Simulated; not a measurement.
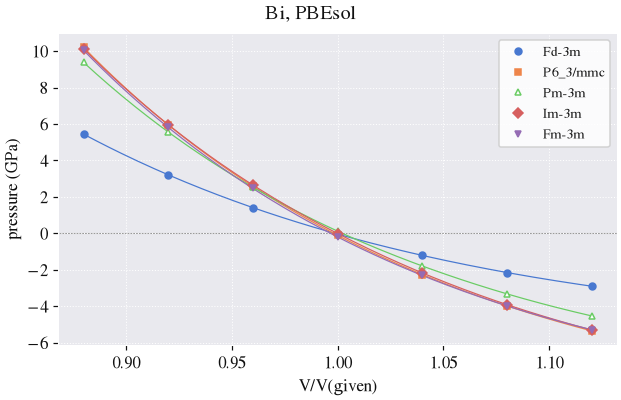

The plot gives the computed pressure against V/V(given), with one curve for each structure, for Bi.

How it was computed, with an electronic-structure code: plane-wave DFT, scalar-relativistic PAW made under PBE with cores redone for the functional, no dispersion; the given relaxed cell is scaled uniformly, energy at zero smearing counts from the unscaled cell, pressure at the given Fermi-Dirac smearing is positive in compression. Level: PBEsol, no spin polarisation.

wave cutoff 420 eV; smearing width 0.1 eV.

Settings that differ: Fd-3m: k mesh 9×9×9; P6_3/mmc: k mesh 12×12×6; Pm-3m: k mesh 11×11×11; Im-3m: k mesh 13×13×13; Fm-3m: k mesh 12×12×12; V(given) differs: Fd-3m 46.10 Å³/atom, P6_3/mmc 30.06 Å³/atom, Pm-3m 33.45 Å³/atom, Im-3m 30.09 Å³/atom, Fm-3m 30.24 Å³/atom.

For Fd-3m: what does the pressure do across the range?

It falls from 5.44 GPa at V/V(given) 0.88 to −2.90 GPa at 1.12, and changes sign near 1.00.

For P6_3/mmc: how does the pressure vary with V/V(given)?

It falls from 10.20 GPa at V/V(given) 0.88 to −5.35 GPa at 1.12, and changes sign near 1.00.

For Pm-3m: what does the pressure do across the range?

It falls from 9.38 GPa at V/V(given) 0.88 to −4.53 GPa at 1.12, and changes sign near 1.00.

Time and hardware: 35 timed runs behind this (PBEsol equation of state) took 0.54 to 2.7 s of wall time each (median 0.81 s), on 2 threads of Arm Neoverse V1 or Arm Neoverse V2 (where recorded). Some hosts were shared, and the program was a development build.
